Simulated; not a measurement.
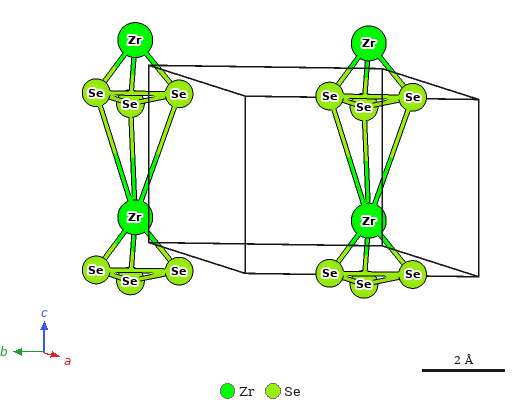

This is the input geometry for a relaxation of solid ZrSe3 (a generated structure, set up in P3m1) (coarse preliminary run). A ball-and-stick model of the cell of the calculation, repeated 1 × 2 × 1 with one cell outlined, seen from a free direction.

These are results of an electronic-structure code, DFT PBE, scalar-relativistic, plane waves, PAW, not measurements.

Input
```yaml
crystal:
  lattice:
    - [5.75092482, 0.0, 0.0]
    - [-2.87546241, 4.98044699, 0.0]
    - [0.0, 0.0, 4.38894901]
  atoms:
    - { symbol: Zr, position: [0.66666667, 0.33333333, 0.252132] }
    - { symbol: Se, position: [0.5482607, 0.4517393, 0.93230403] }
    - { symbol: Se, position: [0.5482607, 0.09652139, 0.93230403] }
    - { symbol: Se, position: [0.90347861, 0.4517393, 0.93230403] }
basis:
  ecutwfc: 420
kpoints:
  mp_grid: { grid: [6, 6, 4] }
hamiltonian:
  xc: pbe
scf:
  occupations: { method: gaussian, width: 0.1 }
  lower_state_search: "off"
output:
  forces: true
  stress: true
  eigenvalues: true
relax:
  adjacent_minimum: "off"
  f_tol: 0.04
  max_steps: 70
  cell: { stress_tol: 0.4 }
```

Launched with:
```bash
dft run input.yaml --threads 1 --pin off --max-ram 2560MiB --backend cpu --events-out ev --progress --plain --runs-dir out
```

What does the optimiser find from here?

Over 8 accepted moves (9 points after the start) the energy falls by 31.133 eV per cell of the calculation. Largest force component: 65 eV/Å at the start, 0.033 eV/Å at the end. The pressure goes from 91.72 to −0.09 GPa. At 1 point the geometry stayed and the basis and grid were re-selected for the new cell (energy shift of 1.5 meV per cell of the calculation at most each time). The largest moves relative to the cell, 0.66 Å, are those of Se2, Se3 and Se4. Se2 goes along [−1 1 −1]. Largest moves by element: Se 0.66 Å, Zr 0.50 Å. The volume changes by +3.0 %, with a = b 5.751 → 6.345 Å (+10.3 %), c 4.389 → 3.714 Å (−15.4 %). Among the contacts that change: Se2–Se3 2.043 → 3.354 Å, Zr1–Se2 1.833 → 2.682 Å, Se2–Se3 (another image) 3.708 → 2.991 Å, Zr1–Se2 (another image) 3.210 → 2.684 Å. Bonds break: Se2–Se3 (2.04 → 3.35 Å), Se2–Se4 (2.04 → 3.35 Å), Se3–Se4 (2.04 → 3.35 Å). Bond angles that change, for instance: Se2–Zr1–Se2 118.4° → 87.6°, Zr1–Se4–Zr1 118.4° → 87.6°, Se2–Zr1–Se3 67.7° → 77.4°. The space group (tolerance 0.01 Å) goes from P3m1 (No. 156) to P-6m2 (No. 187). Cost: 100 s on 1 thread of AMD EPYC 7R43 64-Core Processor (Zen 3), with other jobs on the host, peak memory 0.46 GiB.

The structure at the end:

```
CELL_PARAMETERS angstrom
6.34488 0.00000 0.00000
-3.17244 5.49482 0.00000
0.00000 0.00000 3.71441
ATOMIC_POSITIONS crystal
Zr 0.66667 0.33333 0.38695
Se 0.49048 0.50952 0.88736
Se 0.49048 0.98096 0.88736
Se 0.01904 0.50952 0.88736
```

The end point in the same view:

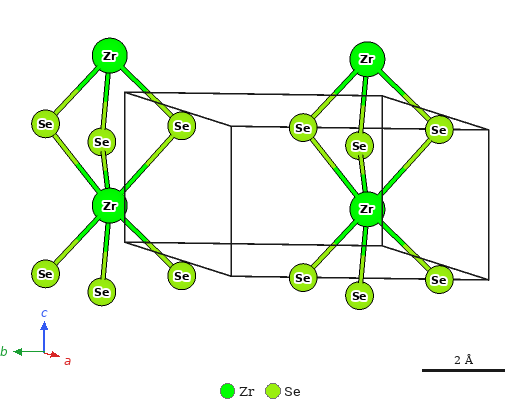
